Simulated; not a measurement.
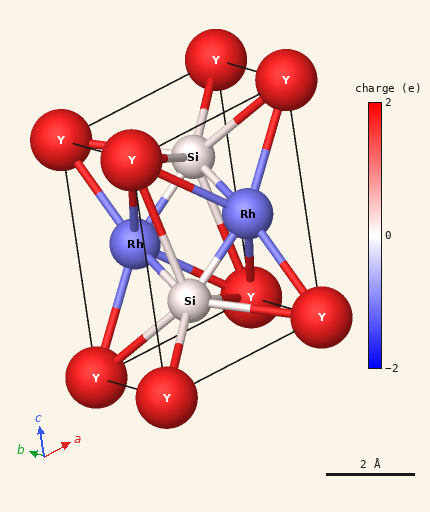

The figure gives a ball-and-stick picture of the atoms, viewed slightly off an axis. The parallelepiped is the simulation cell. The atoms of this YSi$_{2}$Rh$_{2}$ cell are coloured by their Bader charge.

The numbers come from DFT, PAW plane waves, PBE, using E_cut = 420 eV, Brillouin-zone sampling on a 9×9×9 mesh, Fermi-Dirac smearing of 0.1 eV, no spin polarisation.

Q: Summarise the charge transfer.

A: Most positive: Y; most negative: Rh. Charges: about Y +1.7 e; Si +0.1 e; Rh -1.0 e.

The model is a generated cell, made by putting these elements into a known structure type (the compound may or may not exist in this form); its atoms and cell weren't optimised. It was run through an electronic-structure code as a DFT input.

The run behind this (5 atoms in its input) took 68 s (wall time) on one thread (processor not recorded). The program was a development build.
